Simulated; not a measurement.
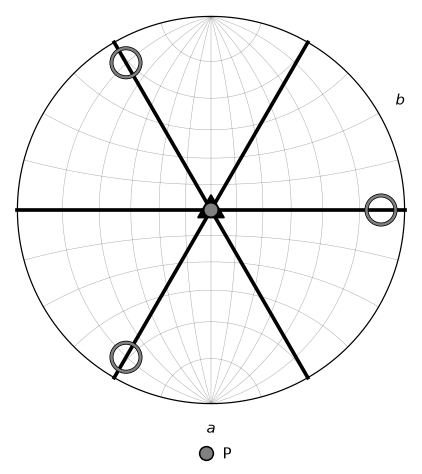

Crystal: AsP, the geometry relaxed with DFT, r2SCAN+rVV10, plane waves, PAW. Directions from one arsenic atom at (1/3, 2/3, 0.970) to its bonded neighbours, in stereographic projection down c (filled: above the plane of the page or in it, open: below). The drawing is computed from the coordinates (standard cell, symmetry found to 0.002 Å).

Neighbours are counted up to 2.62 Å for P. The symmetry elements of the site are drawn in: heavy lines are mirror planes (a heavy rim: a mirror in the plane of the page); lens, triangle, square and hexagon are 2-, 3-, 4- and 6-fold axes, a lens in an open square is −4, a triangle in an open hexagon −6; thin dashed diameters join the ends of axes that lie in the page; a small open circle marks inversion.

```
CELL_PARAMETERS angstrom
4.39530 0.00000 0.00000
-2.19765 3.80644 0.00000
0.00000 0.00000 5.32640
ATOMIC_POSITIONS crystal
As 0.33333 0.66667 0.96978
As 0.66667 0.33333 0.46978
P 0.33333 0.66667 0.40772
P 0.66667 0.33333 0.90772
```

### How many neighbours are there, and at what angles?

4: 1 P at 2.33 Å, 3 P at 2.56 Å. Angles between bonds: 97° (3×), 118° (3×).

### What is the site's symmetry in the crystal?

Point group 3m (C3v), order 6: one threefold axis, three mirror planes. In P6_3mc (No. 186) this is Wyckoff position 2b.

Cost: a run of the r2SCAN+rVV10 relaxation behind this (4 atoms in its input) needed 94 s of wall time on 2 threads of Arm Neoverse N1, with a peak memory of 0.61 GiB. The command was `dft run input.yaml --threads 2 --pin off --max-ram 2211MiB --backend cpu --events-out ev --progress --plain --runs-dir out`. The host was shared with other jobs. The program was a development build.
